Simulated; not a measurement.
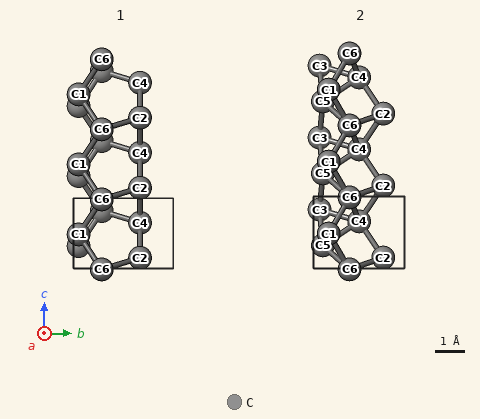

Two geometries of solid C (a generated structure, set up in P3_2) (coarse preliminary run), drawn at one scale. One is the start of a relaxation, the other its converged end. A ball-and-stick model of the cell of the calculation, repeated 1 × 1 × 3 with one cell outlined, seen along the a axis.

Theory: DFT PBE, scalar-relativistic, plane waves, PAW. Set-up: plane-wave cutoff 420 eV; k-point mesh 6 × 6 × 6; occupations gaussian; smearing width 0.1 eV; no spin polarisation; cell and atoms relaxed; force threshold 0.04 eV/Å; at most 70 steps.

> Which of the two is the end point?

Structure 1 is the relaxed one. The largest moves relative to the cell, 0.76 Å, are those of C1, C2 and C3. C3 goes along [1 2 0]. The volume changes by +17.0 %, with a = b 3.691 → 4.049 Å (+9.7 %), c 2.530 → 2.461 Å (−2.7 %). Some distances before and after: C4–C5 1.566 → 2.331 Å, C1–C2 1.576 → 2.331 Å, C1–C4 2.170 → 1.608 Å, C1–C5 1.559 → 1.608 Å. New near contacts form: C1–C4 (2.17 → 1.61 Å), C2–C5 (2.17 → 1.61 Å), C3–C6 (2.17 → 1.61 Å). Among the angles between lasting bonds that change: C4–C3–C5 60.3° → 95.2°, C4–C3–C5 86.4° → 119.7°, C1–C5–C3 141.3° → 119.7°. The space group (tolerance 0.01 Å) goes from P3_2 (No. 145) to P6_522 (No. 179). The energy falls by 2450 meV per atom in 12 accepted moves (15 points after the start). The largest force component goes from 3.1 to 0.01 eV/Å. The pressure goes from 114.75 to 0.16 GPa. The line search rejected the trial step at point 9 of the run, counted from 0. At 2 points the geometry stayed and the basis and grid were re-selected for the new cell (energy shift of 13.4 meV per atom at most each time).

The PBE cell relaxation behind this (6 atoms in its input) took 54 s of wall time on one thread of Arm Neoverse V1, with a peak memory of 0.31 GiB. Launch command: `dft run input.yaml --threads 1 --pin off --max-ram 2560MiB --backend cpu --events-out ev --progress --plain --runs-dir out`. The host was shared, so the time is rough. The program was a development build.
